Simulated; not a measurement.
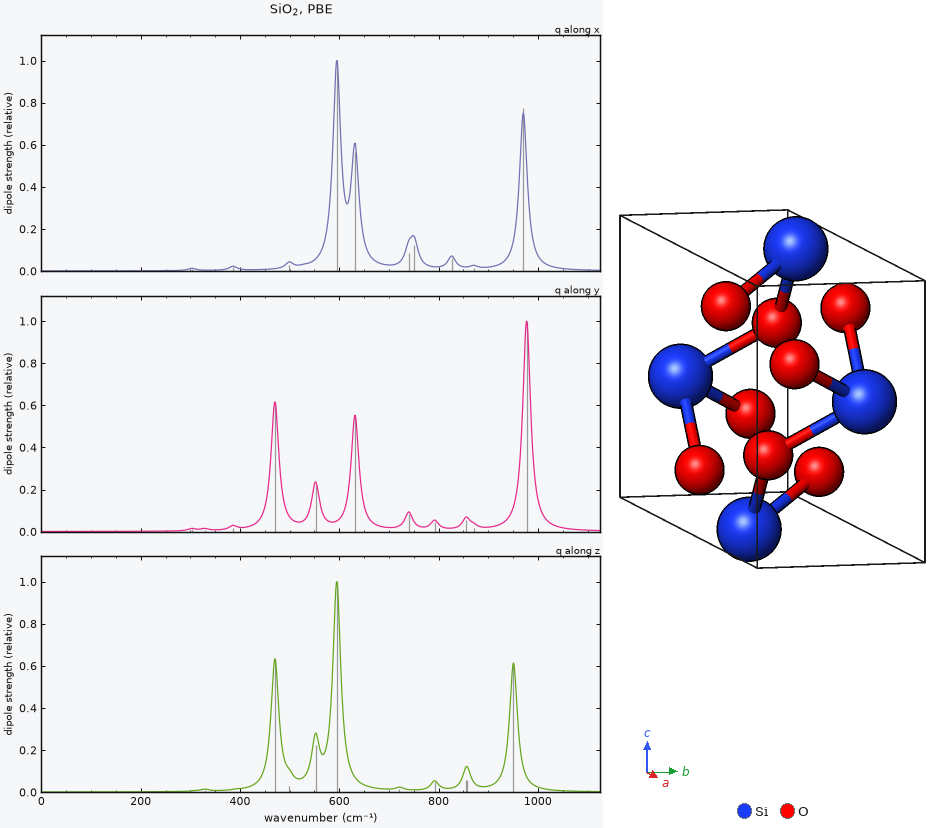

**Figure.** Polar optical modes, transverse and longitudinal, for each direction of approach to the zone centre for SiO₂, space group Pnma (No. 62) (cell built by us, not taken from a database). Lines are broadened by Lorentzians of 19 cm⁻¹ full width; each panel is scaled to its strongest line. The conventional cell is drawn beside the plot.

Along x the polar lines lie at 499.4, 595.0, 631.7, 740.0, 751.0, 826.4, 970.7 cm⁻¹; along y the polar lines lie at 470.4, 552.2, 631.7, 740.0, 792.0, 855.7, 977.4 cm⁻¹; along z the polar lines lie at 470.4, 499.4, 552.2, 595.0, 792.0, 855.7, 857.6, 950.9 cm⁻¹ (lines above 2 % of the strongest).

Computed with an electronic-structure code: optical phonons of an insulator on the approach to the zone centre along x, y and z with the field of polar modes, imaginary frequencies are negative; plane waves with PAW datasets. Level: PBE, no spin polarisation.

- wave cutoff: 420 eV
- k mesh: 4×8×6
- occupations: fixed
- pressure: 0 GPa

The given structure:
```cif
data_structure
_symmetry_space_group_name_H-M 'P 1'
_symmetry_Int_Tables_number 1
_cell_length_a 8.7659
_cell_length_b 2.6932
_cell_length_c 4.4254
_cell_angle_alpha 90.000
_cell_angle_beta 90.000
_cell_angle_gamma 90.000
_cell_volume 104.48
loop_
_atom_site_label
_atom_site_type_symbol
_atom_site_fract_x
_atom_site_fract_y
_atom_site_fract_z
_atom_site_occupancy
Si1 Si 0.63538 0.25000 0.04146 1
Si2 Si 0.86462 0.75000 0.54146 1
Si3 Si 0.13538 0.25000 0.45854 1
Si4 Si 0.36462 0.75000 0.95854 1
O1 O 0.77436 0.25000 0.33879 1
O2 O 0.72564 0.75000 0.83879 1
O3 O 0.27436 0.25000 0.16121 1
O4 O 0.22564 0.75000 0.66121 1
O5 O 0.46598 0.25000 0.79009 1
O6 O 0.03402 0.75000 0.29009 1
O7 O 0.96598 0.25000 0.70991 1
O8 O 0.53402 0.75000 0.20991 1
```

Time and hardware: the PBE phonon run behind this took 14 min of wall time on one thread of Arm Neoverse V1, with a peak memory of 2 GiB. Command: `dft run input.yaml --threads 1 --pin off --max-ram 2560MiB --backend cpu --events-out ev --progress --plain --runs-dir out`. The host was shared with other jobs. The program was a development build.
